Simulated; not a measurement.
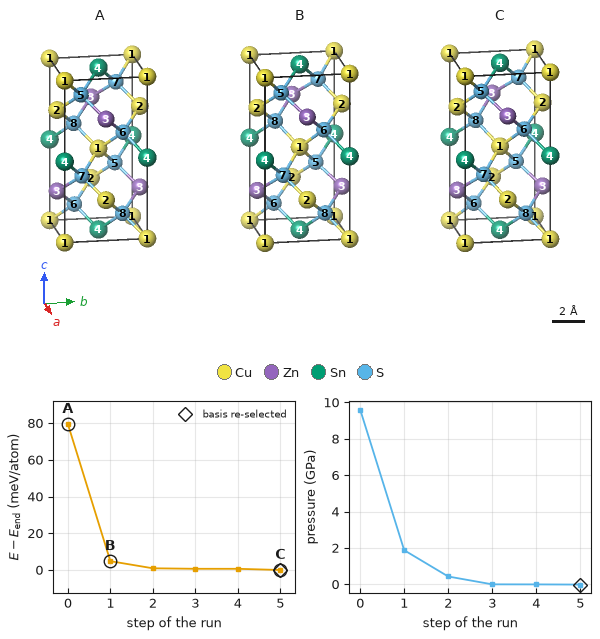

Frames of a relaxation of a crystal of ZnCu₂SnS₄ (built on the kesterite type), marked on the history of the run. The picture is a ball-and-stick view of the conventional cell (2 times the calculation's cell), seen slightly off an axis. Lengths and directions refer to the drawn axes.

These are results of DFT, PBE, plane waves, PAW, not measurements. Settings: plane-wave cutoff 420 eV; k-point mesh 6 × 6 × 6; occupations fermi dirac; smearing width 0.02 eV; no spin polarisation; cell and atoms relaxed; force threshold 0.005 eV/Å.

> What happens along the run?

The largest moves relative to the cell, 0.097 Å, are those of S5, S6, S7 and S8. S7 goes roughly along [−1 1 0]. Cu and Zn and Sn stay in place. The volume changes by +9.5 %, with a = b 5.305 → 5.468 Å (+3.1 %), c 10.610 → 10.935 Å (+3.1 %). Some distances before and after: Sn4–S5 2.316 → 2.473 Å, Cu2–S5 2.248 → 2.317 Å, Zn3–S5 2.310 → 2.368 Å, Cu1–S5 2.316 → 2.320 Å. Bond angles that change, for instance: S5–Cu1–S7 108.2° → 104.8°, Cu2–S5–Sn4 110.5° → 107.6°, Cu1–S5–Zn3 108.4° → 111.1°. The space group stays I-4 (No. 82). Over 4 accepted moves (5 points after the start) the energy falls by 79.5 meV per atom. The largest force component goes from 1.1 to 0.0043 eV/Å. Pressure: 9.61 GPa at the start and −0.01 GPa at the end. The SCF was repeated once at an unchanged geometry on a basis and grid sized afresh for the cell, which shifted the energy by 0.6 meV per atom at most. Cost: 65 s on 2 threads of AMD EPYC 7R13 Processor (Zen 3) (shared host), peak memory 0.76 GiB. Energy changes below include the shifts from bases selected anew. From step 0 to 1: S atoms move most (0.08 Å), volume +6.9 %, energy −74.7 meV per atom. From step 1 to 5: S atoms move most (0.03 Å), volume +2.5 %, energy −4.8 meV per atom.

```json
{"step": "0", "E − E(0), meV/atom": "0.00", "largest force component, eV/Å": "1.0958", "pressure, GPa": "9.61", "volume, Å³/atom": "18.660", "note": ""}
{"step": "1", "E − E(0), meV/atom": "-74.66", "largest force component, eV/Å": "0.1796", "pressure, GPa": "1.88", "volume, Å³/atom": "19.946", "note": ""}
{"step": "2", "E − E(0), meV/atom": "-78.55", "largest force component, eV/Å": "0.0579", "pressure, GPa": "0.43", "volume, Å³/atom": "20.316", "note": ""}
{"step": "3", "E − E(0), meV/atom": "-78.81", "largest force component, eV/Å": "0.0146", "pressure, GPa": "0.00", "volume, Å³/atom": "20.438", "note": ""}
{"step": "4", "E − E(0), meV/atom": "-78.82", "largest force component, eV/Å": "0.0037", "pressure, GPa": "0.00", "volume, Å³/atom": "20.438", "note": ""}
{"step": "5", "E − E(0), meV/atom": "-79.47", "largest force component, eV/Å": "0.0043", "pressure, GPa": "-0.01", "volume, Å³/atom": "20.438", "note": "same geometry, new basis"}
```
